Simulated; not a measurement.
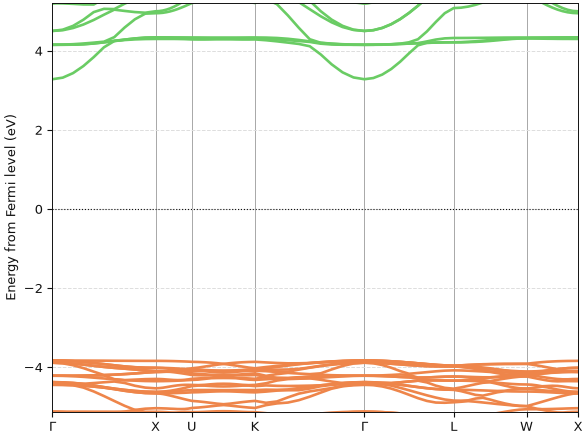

Band structure. Energies are counted from the Fermi level. The path runs straight from each named point to the next.

System: Cs2NaYF6, space group Fm-3m (No. 225), 10 atoms in the cell.

```cif
data_structure
_symmetry_space_group_name_H-M 'Fm-3m'
_symmetry_Int_Tables_number 225
_cell_length_a 9.0685
_cell_length_b 9.0685
_cell_length_c 9.0685
_cell_angle_alpha 90.000
_cell_angle_beta 90.000
_cell_angle_gamma 90.000
_cell_volume 745.76
loop_
_atom_site_label
_atom_site_type_symbol
_atom_site_symmetry_multiplicity
_atom_site_Wyckoff_symbol
_atom_site_fract_x
_atom_site_fract_y
_atom_site_fract_z
_atom_site_occupancy
F1 F 24 e 0.24400 0.00000 0.00000 1
Na1 Na 4 b 0.50000 0.00000 0.00000 1
Y1 Y 4 a 0.00000 0.00000 0.00000 1
Cs1 Cs 8 c 0.25000 0.75000 0.75000 1
```

Level of theory: DFT with PBE, PAW plane waves, no spin polarisation, 6×6×6 k mesh, 420 eV cutoff, Fermi-Dirac smearing of 0.1 eV.

**What does the band structure say about the gap?**

The bands leave a gap. The gap along this path is 7.11 eV and direct: both edges lie at Γ.

**How much do the top valence band and the lowest conduction band disperse along the path?**

The top valence band spans 0.1 eV and the lowest conduction band 1.0 eV; the flat valence band points to heavy, poorly mobile holes.

The structure was built from a prototype or by substitution, so it need not be a known phase. The atoms aren't at rest in this cell (largest force 0.4 eV/Å), so the relaxed material can differ.

Time and hardware: the run behind this (10 atoms in its input) took 93 s (wall time) on one thread of AMD EPYC 7R43 (Zen 3), with a peak memory of 0.72 GiB. The command was `dft run input.yaml --threads 1 --pin off --max-ram 2560MiB --backend cpu --events-out ev --progress --plain --runs-dir out`. The host was shared with other jobs. The program was a development build.
